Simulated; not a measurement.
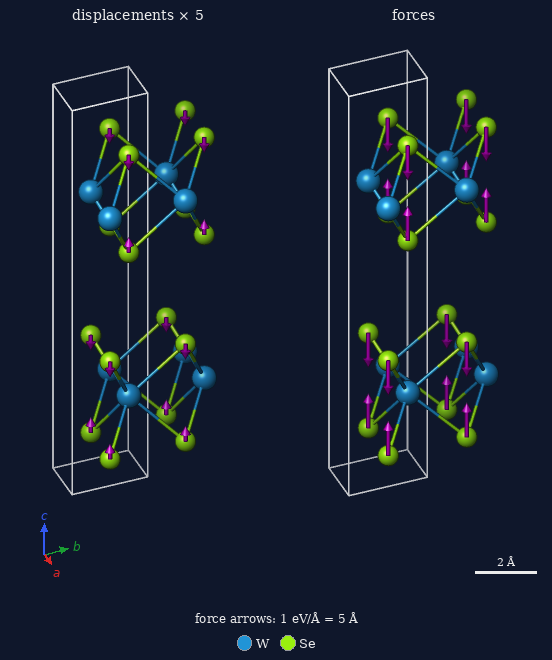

Left: crystalline WSe$_{2}$ (built on the 2H (MoS2) bulk type), with purple arrows for the displacements applied to it (without the part that the change of the cell carries along). Right: the displaced structure with the computed forces. Besides, all lengths are scaled by +4.0 % (volume +12.5 %). A ball-and-stick model of the cell of the calculation, repeated 2 × 2 × 1 with one cell outlined, seen slightly off an axis.

Method: DFT, HSE06, plane waves, PAW. Settings: plane-wave cutoff 420 eV; k-point mesh 6 × 6 × 2; occupations fixed; no spin polarisation.

Describe the distortion and the response.

Answer. The Se atoms are displaced by 0.11 Å relative to the cell. No relaxation follows. Some distances before and after: Se–W 2.530 → 2.562 Å. The space group stays P6_3/mmc (No. 194). It costs 48.5 meV per atom. The pressure goes from −0.9 to −6.7 GPa. The principal stresses (compression positive) are −1.4 GPa along c and −9.3 GPa across it. The largest forces, 0.24 eV/Å, act on 4 Se atoms of the calculation's cell. The forces point along the displacements, not back (cosine 1.00). The band gap: 1.50 eV before, 1.09 eV after.

Of two timed runs behind this (HSE06 single point; inputs of 6 atoms), the shorter took 55 s of wall time and the longer 62 s, on one NVIDIA H100 GPU, with 2 threads of AMD EPYC 7R13 (Zen 3). The hosts were shared with other jobs. The program was a development build.
